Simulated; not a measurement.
TlBiTe2: geometry relaxation (part 1 of 2)

The run: geometry relaxation of TlBiTe2 (R-3m, 4 atoms in the cell). Method and program: DFT PBE, scalar-relativistic, plane waves, PAW, no spin polarisation.

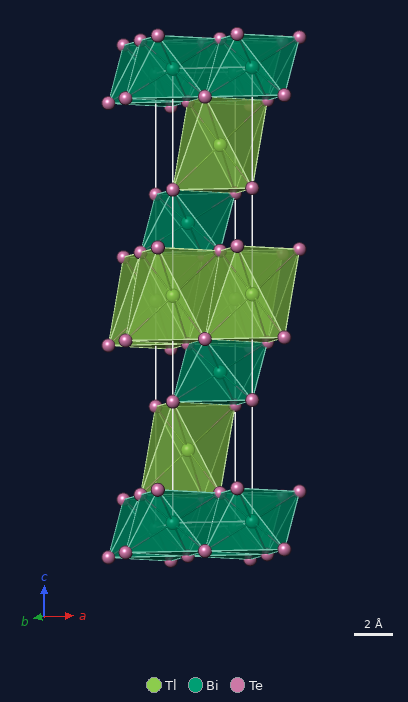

**Figure 1.** The starting structure (polyhedral view of the cell 3 times as large as that of the calculation, set on its symmetry axes, seen at an oblique angle; polyhedra are completed across the faces of the cell). An atom can appear more than once, as a periodic image.

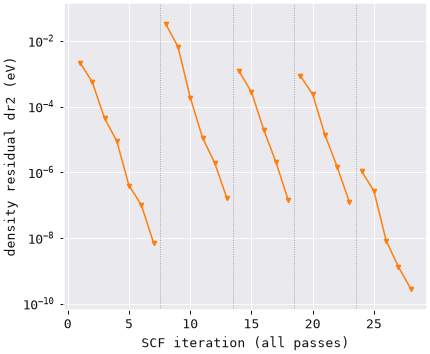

**Figure 2.** Convergence of the self-consistent field: density residual dr2 against the SCF iteration. The dotted lines part the SCF passes of the relaxation: geometry steps, rejected trials and re-solves on a re-selected basis. The 5 passes take 5 to 7 iterations each, 28 in all.

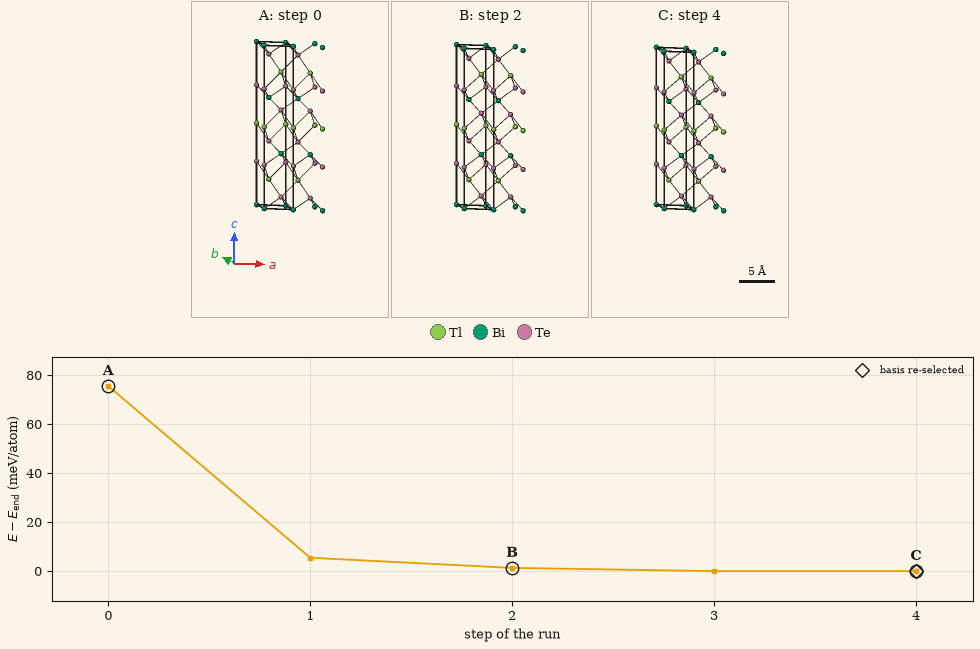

**Figure 3.** Frames of the relaxation (ball-and-stick view of the cell 3 times as large as that of the calculation, set on its symmetry axes, repeated 2 × 1 × 1, seen slightly off an axis) above the curves, on which the letters mark them (the first geometry is step 0 here and step 1 in the log).

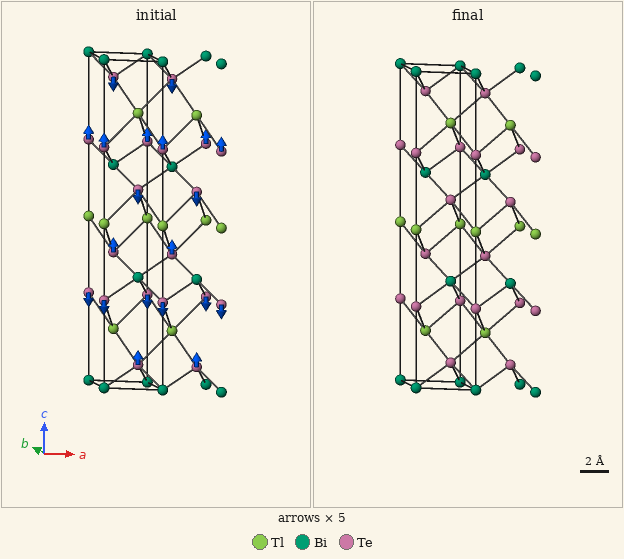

**Figure 4.** Before (left) and after (right) the relaxation, at one scale (ball-and-stick view of the cell 3 times as large as that of the calculation, set on its symmetry axes, repeated 2 × 1 × 1, seen slightly off an axis). The blue arrows give the displacements (without the part carried along by the change of the cell), magnified 5 times. The energy falls by 75.6 meV per atom in 3 geometry steps. Largest force component: 1.3 eV/Å at the start, 0.0015 eV/Å at the end. The pressure goes from 4.96 to 1.96 GPa. The largest moves relative to the cell, 0.22 Å, are those of Te3 and Te4. Tl and Bi stay in place. The drawn cell changes at constant volume: a = b 4.431 → 4.513 Å (+1.9 %), c 24.128 → 23.253 Å (−3.6 %). Among the contacts that change: Tl1–Te3 3.517 → 3.350 Å, Bi2–Te3 3.021 → 3.150 Å. Among the angles that change: Te3–Tl1–Te3 78.1° → 84.7°, Te3–Tl1–Te4 101.9° → 95.3°, Tl1–Te4–Tl1 78.1° → 84.7°. The space group stays R-3m (No. 166). A last SCF at the same geometry on a re-selected plane-wave basis shifts the energy by next to nothing (0.0 meV per atom). (Atoms are counted from 1 in the order of the input.)

The input and output of the run follow.

## Input file
```yaml
crystal:
  lattice:
    - [2.2154173367, 1.2790717957, 8.0428103307]
    - [-2.2154173367, 1.2790717957, 8.0428103307]
    - [0.0, -2.5581435914, 8.0428103307]
  atoms:
    - { symbol: Tl, position: [0.5, 0.5, 0.5] }
    - { symbol: Bi, position: [0.0, 0.0, 0.0] }
    - { symbol: Te, position: [0.2667, 0.2667, 0.2667] }
    - { symbol: Te, position: [0.7333, 0.7333, 0.7333] }
basis:
  ecutwfc: 420
  ecutrho_ratio: 4
kpoints:
  mp_grid: { grid: [6, 6, 6] }
hamiltonian:
  xc: pbe
scf:
  occupations: { method: gaussian, width: 0.05 }
output:
  forces: true
  stress: true
  eigenvalues: true
relax:
  f_tol: 0.015
  max_steps: 40
  cell: { stress_tol: 0.15, fix: [volume] }
```

Command:
```bash
dft run input.yaml --threads 4 --pin off --max-ram 8192MiB --backend cpu --events-out ev --progress --plain --runs-dir out
```

## The program's output
```
basis.fft_grid_basis auto: the FFT boxes are laid along the combinations [[1, 0, -1], [0, 1, -1], [0, 0, 1]] of the cell's own vectors, 4.431, 4.431 and 8.440 Å long. The dense box has 30×30×60 points. Along the cell's own vectors, as sized, it would have 60×60×60, 4.00 times as many. Of the 12 symmetry operations that the crystal satisfies within crystal.symmetry.tolerance (time reversal apart; of a slab, those that keep its plane) the dense box along the cell's own vectors carries 12, and the one as laid loses 8 of those. basis.fft_grid_basis: typed keeps the cell's own vectors: state it where this run's energies or levels are differenced outside the engine with another run's, or held beside a run that keeps those vectors.
Engine: dft, aarch64-unknown-linux-gnu
Pseudopotentials: kind: paw
Pseudopotential: Tl, paw, valence charge 13, recommended cutoff 420 eV (normal), Tl.paw
Pseudopotential: Bi, paw, valence charge 15, recommended cutoff 420 eV (normal), Bi.paw
Pseudopotential: Te, paw, valence charge 16, recommended cutoff 420 eV (normal), Te.paw
Functional definition: PBE
  parameter kappa = 0.804
  parameter beta = 0.06672455060314922
  exchange = pbe_x(kappa = kappa, mu = beta*pi^2/3)
  correlation = pbe_c(beta = beta)
Crystal: 4 atoms, lattice volume = 136.744 Å³
Basis set: ecut = 420 eV, 2673 PW (Γ), FFT grids on a1−a3, a2−a3, a3, exchange–correlation on 60×60×120 points (8 copies of the dense FFT grid, shifted against one another)
Bands: 36, of which v1, the nominal top of the filled ones, is band 30 counted from 1 (29 counted from 0)
Symmetry: 12 space group operations
Space group: R-3m (ITA 166), of the structure as read, at distance tolerance 5.2e-5 Å
k-points: 32 of 216
Non-local potential: Tl, projectors of the file, l = 0: 2, l = 1: 2, l = 2: 2, l = 3: 1
Non-local potential: Bi, projectors of the file, l = 0: 2, l = 1: 2, l = 2: 2, l = 3: 2
Non-local potential: Te, projectors of the file, l = 0: 2, l = 1: 2, l = 2: 2, l = 3: 2
PAW form: soft (Blöchl's): semilocal exchange-correlation on the pseudo side does not see the compensation charge
PAW one-centre angular grid: Tl, 590 points (default); XC on 64 Gauss nodes
PAW one-centre angular grid: Bi, 590 points (default); XC on 64 Gauss nodes
PAW one-centre angular grid: Te, 590 points (default); XC on 64 Gauss nodes
Initial density: superposition of atomic densities (neutral atoms: chi_scale 0, normalization atom), corrected by the library's trained network
Initial wavefunctions: pseudopotential atomic-orbital guess
Functional: x = pbe(κ = 0.804, μ = 0.2195149727645171), c = pbe(β = 0.06672455060314922)
SCF iter   1: F=—  HF=-37801.524099 eV  |F-HF|=—  |Δ(HF+E_count)|=         —  Δρ=1.08e-3  dr2=2.21e-3  ethr=1.77e-3  ⟨swp⟩=8.2  Hψ=5311  notcnv=0
preconditioner: auto → Resta (q_TF=auto, 2.378 Å⁻¹)  ε∞=3.9  [insulator: Δε(μ)=0.613 eV  Ē_g=10.269 eV  σ=0.050 eV  W_gap=1.00  n_scr=30 (ndim 8)  ℏωp=17.4 eV  f_vac=0.035  D(μ)=0.00/eV (n_scr^D=0)  ε∞_Penn≈3.9]
SCF iter   2: F=—  HF=-37801.522324 eV  |F-HF|=—  |Δ(HF+E_count)|=   1.77e-3  Δρ=5.64e-4  dr2=5.59e-4  ethr=3.68e-6  ⟨swp⟩=2.7  Hψ=2419  notcnv=0  defer=2
SCF iter   3: F=—  HF=-37801.522426 eV  |F-HF|=—  |Δ(HF+E_count)|=   1.02e-4  Δρ=1.89e-4  dr2=4.47e-5  ethr=9.32e-7  ⟨swp⟩=2.0  Hψ=1742  notcnv=0  defer=2
SCF iter   4: F=—  HF=-37801.522459 eV  |F-HF|=—  |Δ(HF+E_count)|=   3.35e-5  Δρ=8.57e-5  dr2=8.92e-6  ethr=7.45e-8  ⟨swp⟩=2.5  Hψ=1703  notcnv=0  defer=2
SCF iter   5: F=—  HF=-37801.522465 eV  |F-HF|=—  |Δ(HF+E_count)|=   5.51e-6  Δρ=1.33e-5  dr2=3.94e-7  ethr=1.49e-8  ⟨swp⟩=2.0  Hψ=2061  notcnv=0  defer=2
SCF iter   6: F=—  HF=-37801.522465 eV  |F-HF|=—  |Δ(HF+E_count)|=   2.96e-7  Δρ=5.81e-6  dr2=1.03e-7  ethr=1.67e-10  ⟨swp⟩=10.5  Hψ=5849  notcnv=0
SCF iter   7: F=-37801.522465 eV  HF=-37801.522465 eV  |F-HF|=6.33e-10  |Δ(HF+E_count)|=   2.16e-9  Δρ=2.27e-6  dr2=7.24e-9  ethr=1.67e-10  ⟨swp⟩=4.7  Hψ=3725  notcnv=0
SCF 1 converged in 7 iterations: F = -37801.522465 eV  dr2 = 7.24e-9
  greatest PAW one-centre occupation: 0.998 electrons in one spin orbital (limit 2), on the Te atom at site 3 (counted from 0), in its partial waves of l = 2
relax step   1: F+E_penalty+E_count = -37801.52246506 eV  Δ(F+E_penalty+E_count) = +0.000e0 eV  max|allowed force component| = 1.350e0 eV/Å  Δτ_max = 0.0000 Å  P = +4.955 GPa  Ω = 136.744 Å³  fix = [volume]  reactions: volume +4.955 GPa  (7 SCF iters, dr2 threshold 1.00e-7 eV, accepted)
Basis set: ecut = 420 eV, 2685 PW (Γ), FFT grids on a1−a3, a2−a3, a3, exchange–correlation on 60×60×120 points (8 copies of the dense FFT grid, shifted against one another)
Initial density: handed on by an earlier stage of this run
Initial wavefunctions: those handed on with the density
iter 1 solved again at ethr=6.21e-5 eV; its pass at ethr=3.10e-3 eV (dr2=3.73e-2 eV) is discarded
SCF iter   1: F=—  HF=-37801.812592 eV  |F-HF|=—  |Δ(HF+E_count)|=         —  Δρ=4.51e-3  dr2=3.26e-2  ethr=6.21e-5  ⟨swp⟩=1.8  Hψ=5773  notcnv=0
preconditioner: auto → Resta (q_TF=auto, 2.378 Å⁻¹)  ε∞=3.9  [insulator: Δε(μ)=0.291 eV  Ē_g=10.170 eV  σ=0.050 eV  W_gap=1.00  n_scr=30 (ndim 8)  ℏωp=17.4 eV  f_vac=0.023  D(μ)=0.00/eV (n_scr^D=0)  ε∞_Penn≈3.9]
SCF iter   2: F=—  HF=-37801.804260 eV  |F-HF|=—  |Δ(HF+E_count)|=   8.33e-3  Δρ=2.12e-3  dr2=6.69e-3  ethr=5.43e-5  ⟨swp⟩=3.0  Hψ=2197  notcnv=0
SCF iter   3: F=—  HF=-37801.802855 eV  |F-HF|=—  |Δ(HF+E_count)|=   1.41e-3  Δρ=3.99e-4  dr2=1.89e-4  ethr=1.11e-5  ⟨swp⟩=2.2  Hψ=2002  notcnv=0
SCF iter   4: F=—  HF=-37801.802901 eV  |F-HF|=—  |Δ(HF+E_count)|=   4.62e-5  Δρ=8.88e-5  dr2=1.14e-5  ethr=3.15e-7  ⟨swp⟩=2.4  Hψ=1813  notcnv=0
SCF iter   5: F=—  HF=-37801.802906 eV  |F-HF|=—  |Δ(HF+E_count)|=   5.26e-6  Δρ=2.15e-5  dr2=1.91e-6  ethr=1.89e-8  ⟨swp⟩=2.3  Hψ=1778  notcnv=0
SCF iter   6: F=-37801.802906 eV  HF=-37801.802906 eV  |F-HF|=1.81e-8  |Δ(HF+E_count)|=   1.95e-7  Δρ=7.40e-6  dr2=1.61e-7  ethr=6.67e-10  ⟨swp⟩=7.4  Hψ=5372  notcnv=0
SCF 2 converged in 6 iterations: F = -37801.802906 eV  dr2 = 1.61e-7
relax step   2: F+E_penalty+E_count = -37801.80290639 eV  Δ(F+E_penalty+E_count) = -2.804e-1 eV  max|allowed force component| = 9.739e-2 eV/Å  Δτ_max = 0.1977 Å  P = +2.275 GPa  Ω = 136.744 Å³  energy of the carried Pulay correction = +1.728e-17 eV  fix = [volume]  reactions: volume +2.275 GPa  (6 SCF iters, dr2 threshold 4.00e-7 eV, accepted)
Basis set: ecut = 420 eV, 2691 PW (Γ), FFT grids on a1−a3, a2−a3, a3, exchange–correlation on 60×60×120 points (8 copies of the dense FFT grid, shifted against one another)
iter 1 solved again at ethr=1.89e-6 eV; its pass at ethr=3.10e-3 eV (dr2=1.14e-3 eV) is discarded
SCF iter   1: F=—  HF=-37801.819668 eV  |F-HF|=—  |Δ(HF+E_count)|=         —  Δρ=6.16e-4  dr2=1.18e-3  ethr=1.89e-6  ⟨swp⟩=2.9  Hψ=7336  notcnv=0
preconditioner: auto → Resta (q_TF=auto, 2.378 Å⁻¹)  ε∞=3.9  [insulator: Δε(μ)=0.387 eV  Ē_g=10.158 eV  σ=0.050 eV  W_gap=1.00  n_scr=28 (ndim 8)  ℏωp=17.4 eV  f_vac=0.024  D(μ)=0.00/eV (n_scr^D=0)  ε∞_Penn≈3.9]
SCF iter   2: F=—  HF=-37801.819486 eV  |F-HF|=—  |Δ(HF+E_count)|=   1.82e-4  Δρ=3.36e-4  dr2=2.76e-4  ethr=1.89e-6  ⟨swp⟩=1.8  Hψ=1204  notcnv=0
SCF iter   3: F=—  HF=-37801.819472 eV  |F-HF|=—  |Δ(HF+E_count)|=   1.34e-5  Δρ=8.34e-5  dr2=1.97e-5  ethr=4.60e-7  ⟨swp⟩=2.0  Hψ=1369  notcnv=0
SCF iter   4: F=—  HF=-37801.819477 eV  |F-HF|=—  |Δ(HF+E_count)|=   4.87e-6  Δρ=2.68e-5  dr2=2.03e-6  ethr=3.28e-8  ⟨swp⟩=2.0  Hψ=1684  notcnv=0
SCF iter   5: F=-37801.819478 eV  HF=-37801.819478 eV  |F-HF|=3.82e-8  |Δ(HF+E_count)|=   8.05e-7  Δρ=8.61e-6  dr2=1.42e-7  ethr=6.67e-10  ⟨swp⟩=7.4  Hψ=5681  notcnv=0
SCF 3 converged in 5 iterations: F = -37801.819478 eV  dr2 = 1.42e-7
```

Timing: the PBE fixed-volume relaxation behind this (4 atoms in its input) took 14 s (wall time) on 4 threads of Arm Neoverse V1, with a peak memory of 0.56 GiB. The host was shared, and the program was a development build.
